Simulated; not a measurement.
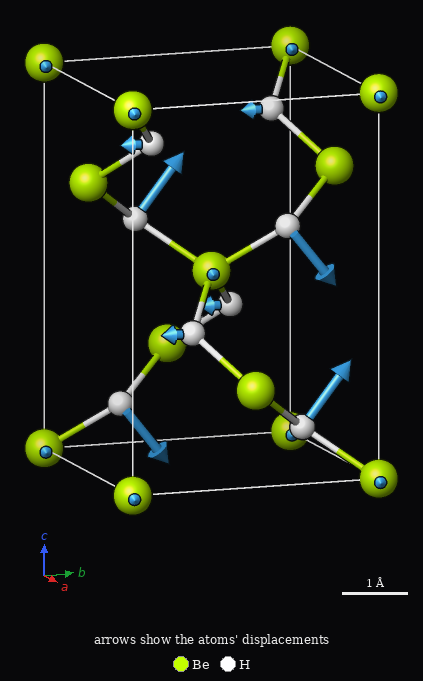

The lowest optical mode of solid BeH$_{2}$ (a generated structure), space group I-42d (No. 122), at the zone centre. Displacements are drawn as blue arrows; their common scale and sign are arbitrary. A ball-and-stick model of the conventional cell (2 times the calculation's cell), seen slightly off an axis. Lengths and directions refer to the drawn axes.

Level of theory: DFT PBE, scalar-relativistic, plane waves, PAW.

Input file:
```yaml
crystal:
  lattice:
    - [-2.0195860877, 2.0195860877, 3.0355495803]
    - [2.0195860877, -2.0195860877, 3.0355495803]
    - [2.0195860877, 2.0195860877, -3.0355495803]
  atoms:
    - { symbol: Be, position: [0.0, 0.0, 0.0] }
    - { symbol: Be, position: [0.75, 0.25, 0.5] }
    - { symbol: H, position: [0.7088135335, 0.125, 0.0838135335] }
    - { symbol: H, position: [0.375, 0.2911864665, 0.4161864665] }
    - { symbol: H, position: [0.0411864665, 0.625, 0.9161864665] }
    - { symbol: H, position: [0.875, 0.9588135335, 0.5838135335] }
basis:
  ecutwfc: 420
kpoints:
  mp_grid: { grid: [8, 8, 8] }
hamiltonian:
  xc: pbe
scf:
  occupations: { method: fixed }
output:
  eigenvalues: true
phonons:
  method: dfpt
  dielectric: true
  rigid_motions: translations
  eigenvectors: true
  qmesh: [4, 4, 4]
  temperatures: { t_max: 1000, t_step: 100 }
  qpath:
    path:
      - [[0.0, 0.0, 0.0], [0.0, 0.0, 0.5], [0.25, 0.25, 0.25], [0.0, 0.5, 0.0], [0.0, 0.0, 0.0], [0.5, 0.5, -0.5], [0.36065985, 0.63934015, -0.36065985]]
      - [[-0.36065985, 0.36065985, 0.36065985], [0.0, 0.0, 0.0]]
      - [[0.0, 0.0, 0.5], [-0.22131971, 0.22131971, 0.5]]
      - [[0.5, 0.5, -0.22131971], [0.5, 0.5, -0.5]]
    npoints: 8
```

Command:
```bash
dft run input.yaml --threads 1 --pin off --max-ram 2560MiB --backend cpu --events-out ev --progress --plain --runs-dir out
```

Frequencies are those without the non-analytic (LO–TO) term.

> Is this crystal at a minimum with respect to the drawn distortion?

Yes: this softest mode has a real frequency, and so have all others here. That speaks for this wave vector alone: the rest of the zone isn't judged here. This is the E mode (doubly degenerate; one member of the set is drawn) at 388 cm⁻¹, the lowest optical level, infrared- and Raman-active by symmetry. It mainly bends the Be–H bonds; the kinetic energy is shared as H 87 %, Be 13 %. Its infrared intensity is 0.59 (D/Å)²/amu for the set.

The PBE phonon run behind this took 25 min on one thread of Arm Neoverse V1, with a peak memory of 0.93 GiB. The host was shared, and the program was a development build.
